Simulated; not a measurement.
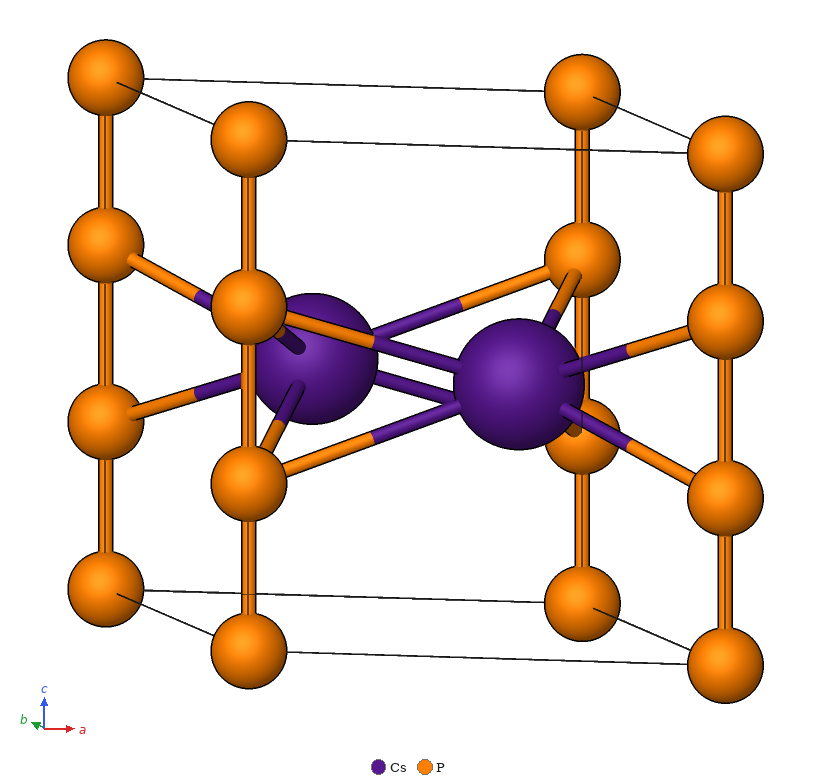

Structure drawing (ball-and-stick), viewed slightly off an axis. The conventional unit cell is outlined; an atom on or near a face, edge or corner is repeated at each equivalent position. Cell: a = 6.32 Å, b = 6.32 Å, c = 6.67 Å, α = 90.00°, β = 90.00°, γ = 120.00°.

The structure was taken from a random cell made by a generator, so it need not be a real form of the compound. Earlier steps of the study may have refined or changed the cell and positions. It went into a calculation with the program.

Q: What structure is drawn here?

A: It has the composition Cs2P3. The structure has P6/mmm (No. 191) symmetry and a primitive hexagonal lattice. Content of the cell: 2 Cs, 3 P (Z = 1). P takes two kinds of site: 2e with six Cs and two P (about 3.8 Å to Cs, 2.2 to 2.3 Å to P); 1a with two P in a linear arrangement at about 2.2 Å. With all bonds counted the structure is a three-dimensional framework. Leaving out the bonds to Cs, what remains is P chains along [001].

Electronic-structure method: DFT PBE, scalar-relativistic, plane waves, PAW. Parameters: a 420 eV plane-wave basis, k-points on a 9×9×6 grid, Gaussian smearing of 0.1 eV, no spin polarisation.

Q: What is the band gap, if any?

A: A metal: bands cross the Fermi level.

Q: What net charge does each kind of atom have (Bader)?

A: Cs +0.77 e; P -0.59 to -0.35 e.

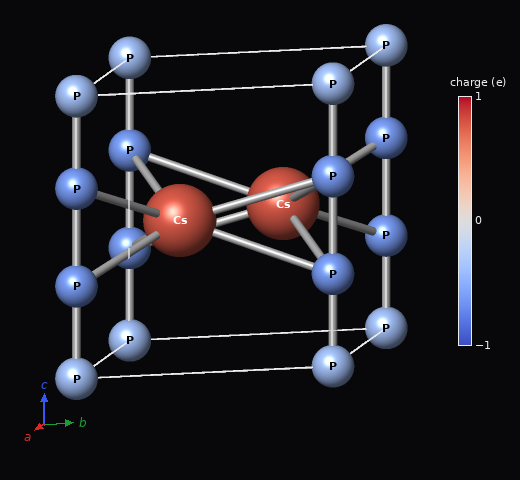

The atoms coloured by those charges. The run's cell of 5 atoms is drawn.

Q: Is the structure relaxed at this level of theory?

A: Yes. All forces vanish to within 0.01 eV/Å. The pressure is 0.0 GPa, close to zero.

Timing: the PBE single point behind this (5 atoms in its input) took 57 s of wall time on one thread of Intel Xeon 6975P-C (Granite Rapids), with a peak memory of 0.78 GiB. The command was `dft run input.yaml --threads 1 --pin off --max-ram 2048MiB --backend cpu --events-out ev --progress --plain --runs-dir out`. The host was shared, and the program was a development build.
